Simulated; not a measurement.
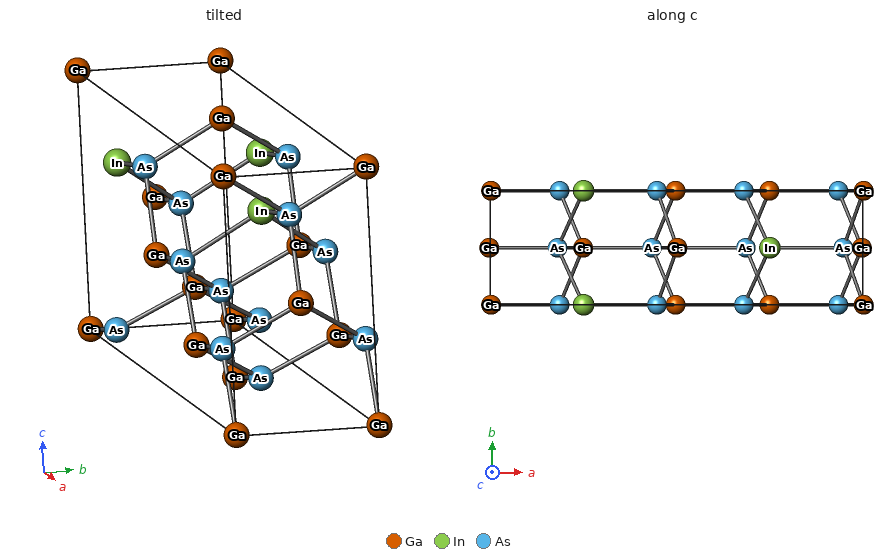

A ball-and-stick rendering, viewed slightly off an axis and along the c axis. The conventional unit cell is outlined; an atom on or near a face, edge or corner is repeated at each equivalent position.

InGa₃As₄, space group Cm (No. 8), a = 13.547 Å, b = 4.083 Å, c = 7.085 Å, α = 90.00°, β = 99.96°, γ = 90.00°. The starting point was a structure type filled with these elements by a generator (whether the compound takes this form wasn't checked). Earlier steps of the study, as a rule a relaxation of our own, may have changed the cell and positions, so they can lie some per cent off the listed ones. An electronic-structure calculation with the program was run on it.

This one geometry was computed with an electronic-structure code (DFT, plane waves, PAW) at three levels of theory: r2SCAN, HSE06 and PBE. It was relaxed beforehand with r2SCAN.

> Which level gives the highest pressure at this volume, and what does that say about its equilibrium volume?

Highest: PBE (2.5 GPa), which points to the largest equilibrium volume. Lowest, with the smallest volume: r2SCAN (0.0 GPa) and HSE06 (0.3 GPa). Levels within 0.5 GPa of each other can't be told apart.

> How does the band gap change with the level of theory?

PBE: a gap of 0.05 eV, direct; r2SCAN: a gap of 0.49 eV, direct; HSE06: a gap of 0.88 eV, direct.

> Collect the results in a table.

| level | cutoff (eV) | k-mesh of the run's cell | gap (eV) | pressure (GPa) |
| --- | --- | --- | --- | --- |
| r2SCAN | 500 | 6×6×4 | 0.49 | 0.0 |
| HSE06 | 420 | 4×4×2 | 0.88 | 0.3 |
| PBE | 420 | 6×6×4 | 0.05 | 2.5 |

Gaps are taken on the k-mesh, the band path or extra points of each run.

Wall times with 8 atoms in the input: PBE band structure, 28 s; r2SCAN single point, 35 s; HSE06 single point, 3.7 min. They ran on 4 threads of Arm Neoverse V2. Launch command: `dft run input.yaml --threads 4 --pin off --max-ram 6451MiB --backend cpu --events-out ev --progress --plain --runs-dir out`. Each time covers all that its run computed. The hosts were shared with other jobs. The program was a development build.
